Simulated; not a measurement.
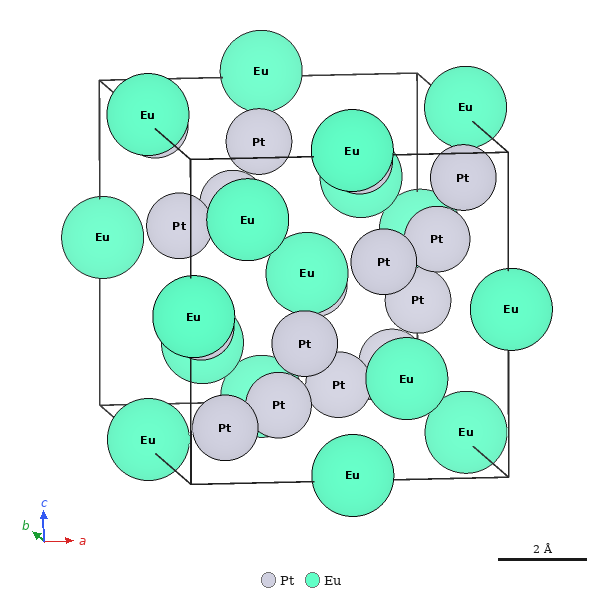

This spheres-only model is shown slightly off an axis. Lines trace the edges of the drawn cell (a repeat of the simulation cell). Cell: a = 7.52 Å, b = 7.40 Å, c = 7.63 Å, α = 89.69°, β = 92.80°, γ = 90.45°.

The structure is a known structure type with the cell strained and the atoms shaken on purpose; no relaxation was done. An electronic-structure calculation with the program was run on it.

In words:

This is EuPt₂. The cell has no symmetry but its translations (space group P1). It is a distorted form of a face-centred cubic structure, space group Fd-3m (No. 227) within 0.45 Å: cubic Laves phase (C15, MgCu₂ type). One cell contains 8 Eu, 16 Pt, 24 atoms in all. Pt bonds to six Eu and six Pt (about 2.9 to 3.3 Å to Eu, 2.6 to 2.8 Å to Pt). Eu bonds to twelve Pt and four Eu (about 2.9 to 3.3 Å to Pt, 3.1 to 3.4 Å to Eu).

Computational set-up: DFT, PAW plane waves, PBE+U, a cutoff energy of 420 eV, k-points about 0.37 Å⁻¹ apart, Fermi-Dirac smearing of 0.1 eV, U_eff = 5.43 eV on Eu f, collinear spins.

Which atoms carry magnetic moments in this run, and how do they order?

The state reached is ferromagnetic. Sizes: Eu 6.9 μB; net moment 14.2 μB in the run's cell of 6 atoms.

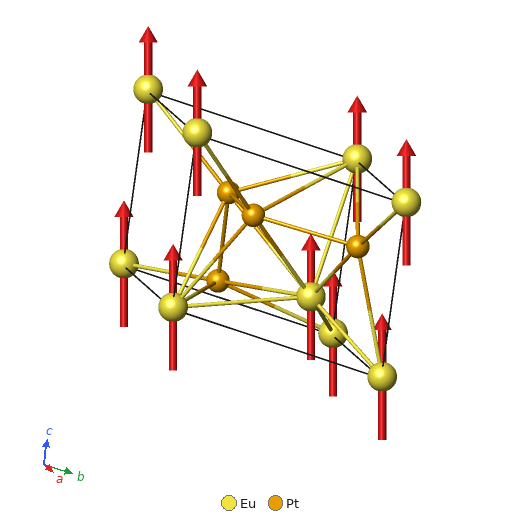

Site moments above 0.25 μB as arrows, small induced ones on non-metal atoms left out (red along the largest or up, blue against, purple across). The run's cell of 6 atoms is drawn in a reduced setting, so axes and origin can differ from the first picture.

What does the calculation say: metal or gapped?

No gap: in this calculation bands cross the Fermi level.

Is the structure in equilibrium?

No. The largest force is 1.37 eV/Å, on Eu. The pressure is 23.2 GPa, so the cell would expand.

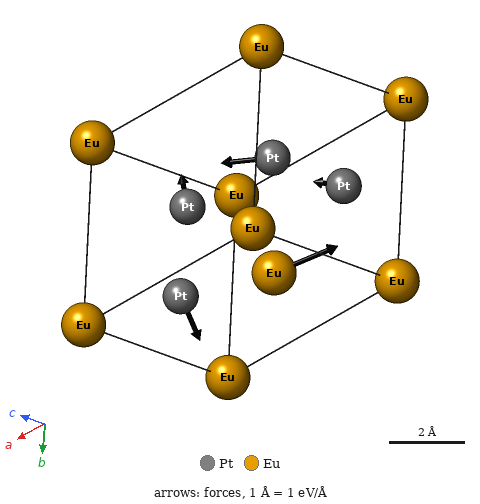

The forces as arrows. The run's cell of 6 atoms is drawn in a reduced setting, so axes and origin can differ from the first picture.

Cost: the run behind this (6 atoms in its input) took 45 s on one thread (processor not recorded). The program was a development build.
